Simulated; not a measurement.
P (Im-3m, No. 229): the geometry given to an electronic-structure calculation, possibly off equilibrium; the starting structure was generated, so it need not be a known form of this composition.

Space group Im-3m (No. 229). a = 3.053 Å, b = 3.053 Å, c = 3.053 Å, α = 90.00°, β = 90.00°, γ = 90.00°
| atom | site | symmetry | x | y | z |
| --- | --- | --- | --- | --- | --- |
| P | 2a | m-3m | 0.0000 | 0.0000 | 0.0000 |

> What will a dark-field STEM-like image along [110] show? Simulated incoherent Z contrast: every atom adds Z^1.7 spread by a probe of 0.88 Å full width; channelling and multiple scattering are left out. The probe carries 25 % of its weight in a tail 2.5 times as wide. The speckle of an amorphous layer was added.

The columns repeat on a rectangular net of 1.53 × 2.16 Å (plane group p2mm). All columns are alike (P). The shortest distance between visible columns is 1.53 Å in projection. Along the beam the structure repeats every 4.32 Å (by the cell; the image doesn't show it).

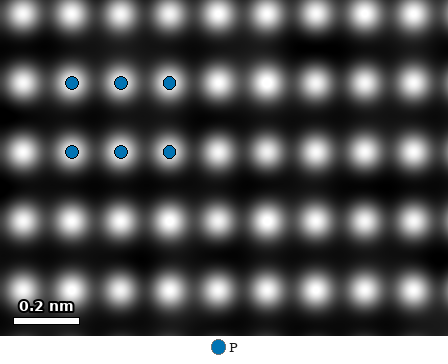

The simulated image, with the columns of the model marked in one corner.

Cost: the calculation behind this took 4 s of wall time on one thread of Intel Xeon Platinum 8259CL (Skylake/Cascade Lake). The command was `dft run input.yaml --threads 1 --pin off --max-ram 3584MiB --backend cpu --events-out ev --progress --plain --runs-dir out`. The host was shared, so the time is rough. The program was a development build.
